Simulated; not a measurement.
Cs

Input

```
crystal:
  lattice:
    - [5.0410251151, 0.0, 0.0]
    - [0.0, 5.0410251151, 0.0]
    - [0.0, 0.0, 5.0485591235]
  atoms:
    - { symbol: Cs, position: [0.5, 0.5, 0.0] }
basis:
  ecutwfc: 420
kpoints:
  mp_grid: { grid: [12, 12, 12] }
  band_path:
    path:
      - [[0.0, 0.0, 0.0], [0.0, 0.5, 0.0], [0.5, 0.5, 0.0], [0.0, 0.0, 0.0], [0.0, 0.0, 0.5], [0.0, 0.5, 0.5], [0.5, 0.5, 0.5], [0.0, 0.0, 0.5]]
      - [[0.0, 0.5, 0.0], [0.0, 0.5, 0.5]]
      - [[0.5, 0.5, 0.0], [0.5, 0.5, 0.5]]
    npoints: 14
hamiltonian:
  xc: lda
scf:
  occupations: { method: gaussian, width: 0.1 }
  n_extra_bands: 6
output:
  forces: true
  stress: true
  eigenvalues: true
  populations: true
  dos: { projected: true, de: 0.02, nscf_kmesh: { grid: [15, 15, 15] } }
  bader: true
  write_density: true
  write_potential: true
  elf: true
  volumetric_format: npy
```

Launched as:

```sh
dft run input.yaml --threads 1 --pin off --max-ram 2560MiB --backend cpu --events-out ev --progress --plain --runs-dir out
```

Below, planes, directions and counts refer to the conventional cell (a = 5.04 Å, b = 5.04 Å, c = 5.05 Å, α = 90.00°, β = 90.00°, γ = 90.00°).

Space group Pm-3m (the run itself found P4/mmm); a structure generated by program, which may or may not match a known phase; computed without spin polarisation.

Level of theory: DFT LDA, scalar-relativistic, plane waves, PAW.

### Predict the valence pseudo-density and electron localisation function between the atoms.

Cs–Cs (5.05 Å): the density is about 0.01 e/Å³ at the midpoint; the ELF is about 0.10 at the midpoint (no localised pair shows between them).

### Metal or insulator at this level of theory?

It is metallic or semimetallic at this level of theory: no gap opens.

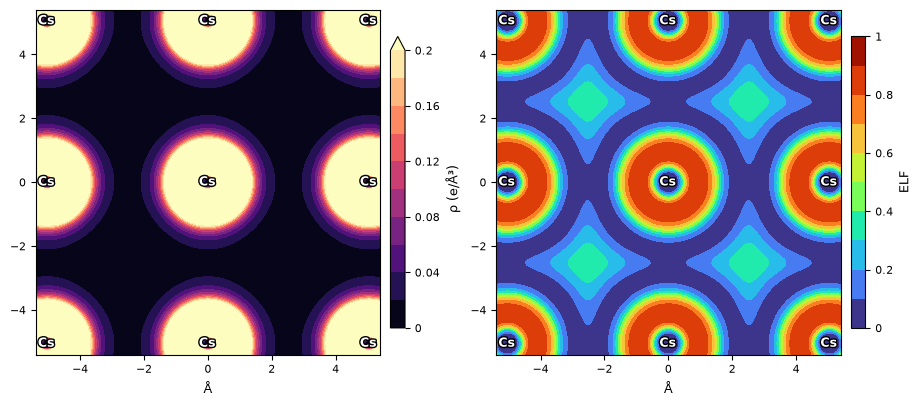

Computed valence pseudo-density and electron localisation function on the (100) plane of the conventional cell, in this order. 

The LDA single point behind this took 35 s (wall time) on one thread of Intel Xeon Platinum 8259CL (Skylake/Cascade Lake), with a peak memory of 0.63 GiB. The host was shared, so the time is rough. The program was a development build.
